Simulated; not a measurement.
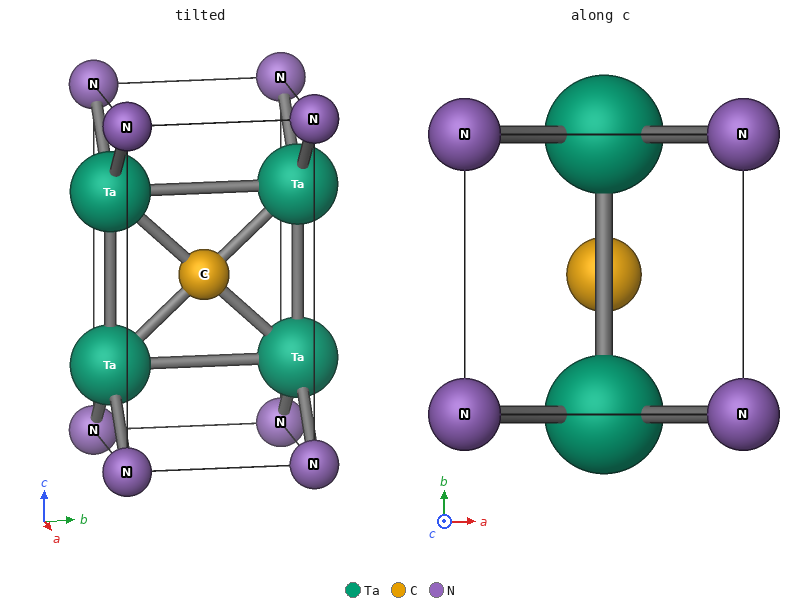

The figure gives a ball-and-stick picture of the atoms, viewed slightly off an axis and along the c axis. The parallelepiped is the conventional unit cell. Cell: a = 3.08 Å, b = 3.09 Å, c = 5.77 Å, α = 90.00°, β = 90.00°, γ = 90.00°.

It derives from a structure type filled with these elements by a generator (whether the compound takes this form wasn't checked). Earlier steps of the study, as a rule a relaxation of our own, may have changed the cell and positions, so they can lie some per cent off the listed ones. It was the input of a calculation with the program.

### Caption:

The material is Ta2CN. It belongs to space group Pmmm (No. 47) and has a primitive orthorhombic lattice. The cell comprises 1 formula unit: 2 Ta, 1 C, 1 N. Neighbours within bonding distance: Ta 10, C 4 and N 4.

Theory: DFT PBE, scalar-relativistic, plane waves, PAW. Numerical settings: plane-wave cutoff 420 eV, 16×16×8 k-mesh, Gaussian smearing of 0.1 eV, no spin polarisation.

### Classify it as metallic or gapped, with the value.

No gap: in this calculation bands cross the Fermi level.

### How are the electrons shared out in a Bader analysis?

Ta +1.65 e; C -1.66 e; N -1.64 e.

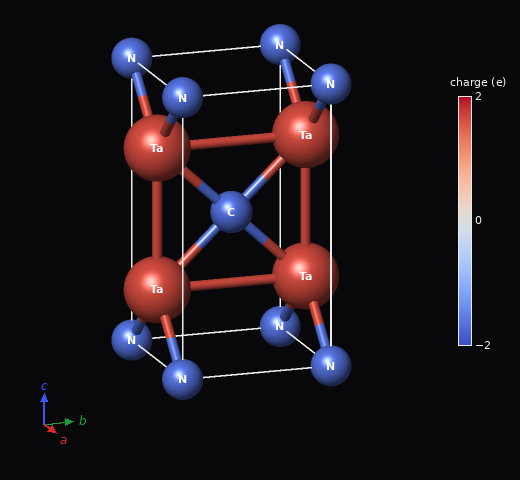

The atoms coloured by those charges. The run's cell of 4 atoms is drawn.

### Is this the optimised geometry for these settings?

Yes. All forces vanish to within 0.01 eV/Å. The pressure is 0.0 GPa, close to zero.

Cost: the PBE single point behind this (4 atoms in its input) needed 3.5 min (wall time) on one thread of AMD EPYC (Zen 3), with a peak memory of 0.94 GiB. The command was `dft run input.yaml --threads 1 --pin off --max-ram 2560MiB --backend cpu --events-out ev --progress --plain --runs-dir out`. The host was shared, and the program was a development build.
